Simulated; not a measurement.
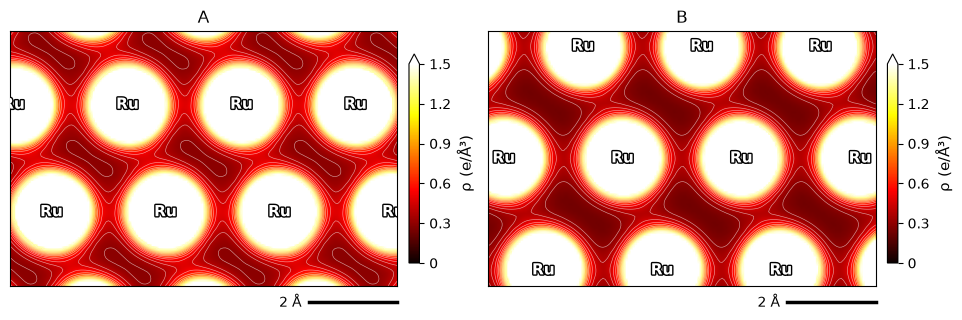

Ru. The valence electron density of two cells that differ in size, on the (001) plane of each (indices in the axes of the calculation cell), at one length scale and on one colour scale; one has 13.1 and the other 14.8 Å³ an atom.

The calculation used an electronic-structure code, DFT, PBE, plane waves (420 eV) with PAW, scalar-relativistic.

The larger cell:

```yaml
crystal:
  lattice:
    - [-1.54751, 1.54751, 1.54751]
    - [1.54751, -1.54751, 1.54751]
    - [1.54751, 1.54751, -1.54751]
  atoms:
    - { symbol: Ru, position: [0.00000, 0.00000, 0.00000] }
```

The smaller cell: a = 2.573 Å, b = 2.573 Å, c = 2.573 Å, α = 109.47°, β = 109.47°, γ = 109.47°.

### Which is the denser cell? Describe the effect of the change.

Panel A is the smaller cell, by 12 % in volume. From the larger cell to the smaller, the shortest Ru–Ru contact goes from 2.68 to 2.57 Å, and the density at its midpoint from 0.39 to 0.48 e/Å³; the pressure goes from −10 to 28 GPa.

Cost: of two timed runs behind this (PBE equation of state), the shorter took 2.6 s of wall time and the longer 3 s, on one thread of Intel Xeon Platinum 8259CL (Skylake/Cascade Lake). The hosts were shared with other jobs. The program was a development build.
